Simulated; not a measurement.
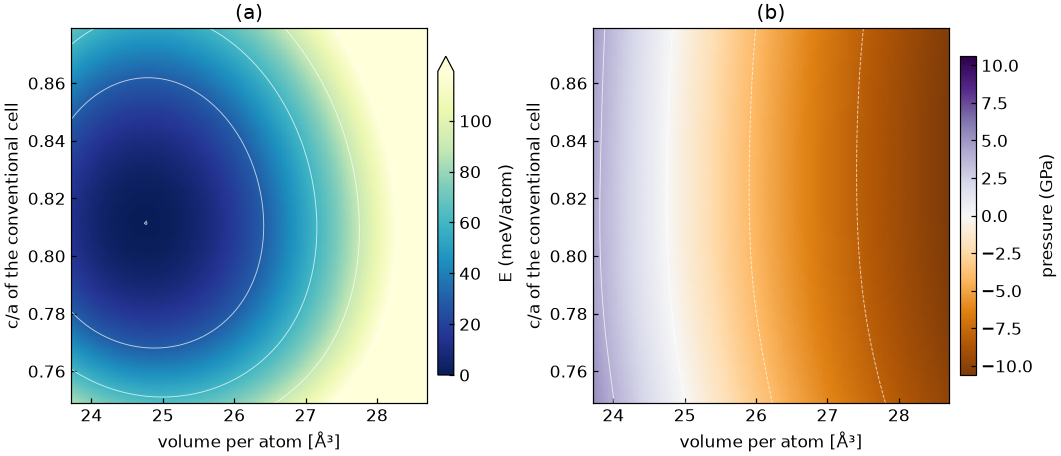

Pa (I4/mmm, No. 139; 1 atom in the cell). The energy is mapped over volume and the cell's shape. First axis: volume per atom. Second axis: c/a of the conventional cell. Nothing is relaxed (symmetry fixes all fractional coordinates). The scan uses an 11 × 11 grid. Points are written as (first, second). Energies: meV/atom, counted from the lowest grid point. Open f shells are treated without U or spin-orbit coupling. Method: DFT PBE, scalar-relativistic, plane waves, PAW. Settings: cutoff 420 eV, k-mesh 20×20×20, gaussian smearing 0.15 eV, no spin polarisation.

Panel (a) is the energy; panel (b) is the computed pressure, in GPa.

In the figure: a smooth colour map with a few white contour lines, one colour for all values above the top of the scale. Between grid points the surface is interpolated.

How does the pressure vary over the map, and what is it at the lowest grid point?

It runs from −10.6 GPa at (28.70 Å³, 0.838) to 5.3 GPa at (23.71 Å³, 0.749). At the lowest grid point, (24.71 Å³, 0.811), it is 0.1 GPa. The pressure is minus the slope of the energy with volume, so it vanishes at the true minimum, which need not be a grid point.

A run of the calculation behind this took 9.2 min (wall time) on 2 threads of Intel Xeon Platinum 8488C (Sapphire Rapids). Launch command: `dft run input.yaml --threads 2 --pin off --max-ram 5120MiB --backend cpu --events-out ev --progress --plain --runs-dir out`. The host was shared, so the time is rough. The program was a development build.
